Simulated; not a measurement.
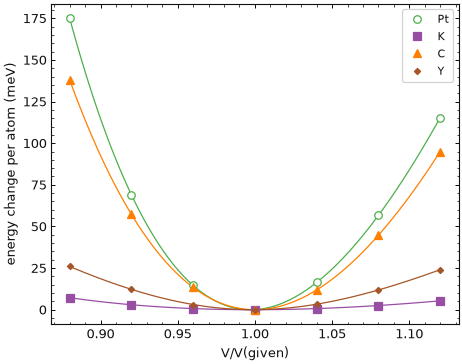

Plotted: energy change per atom against V/V(given), with one curve for each element, for C, K, Pt and Y (all in space group Fd-3m (No. 227)).

How it was computed, with an electronic-structure code: plane-wave DFT, scalar-relativistic PAW made under PBE with cores redone for the functional, no dispersion; the given relaxed cell is scaled uniformly, energy at zero smearing counts from the unscaled cell, pressure at the given Fermi-Dirac smearing is positive in compression. Level: PBEsol, no spin polarisation.

- wave cutoff: 420 eV

Settings that differ: Pt: k mesh 11×11×11, smearing width 0.1 eV; K: k mesh 7×7×7, smearing width 0.1 eV; C: k mesh 13×13×13, smearing width 0.05 eV; Y: k mesh 9×9×9, smearing width 0.1 eV; V(given) differs: Pt 23.06 Å³/atom, K 104.74 Å³/atom, C 5.61 Å³/atom, Y 39.74 Å³/atom.

For Pt: where is the energy change per atom lowest, and are there other minima?

Answer. The lowest computed point is at V/V(given) 1.00 (0 meV), in a single well.

For K: where does the curve of the energy change per atom have its lowest point?

Answer. The lowest computed point is at V/V(given) 1.00 (0.00 meV), and no other minimum shows.

For C: at which V/V(given) is the energy change per atom least?

Answer. The lowest computed point is at V/V(given) 1.00 (0 meV).

For Y: where does the curve of the energy change per atom have its lowest point?

Answer. The lowest computed point is at V/V(given) 1.00 (0.00 meV).

Run times: 28 timed runs behind this (PBEsol equation of state; inputs of 2 atoms) took 0.42 to 2.3 s of wall time each (median 1.3 s), on 2 threads of Arm Neoverse V2 (where recorded). Some hosts were shared with other jobs. The program was a development build.
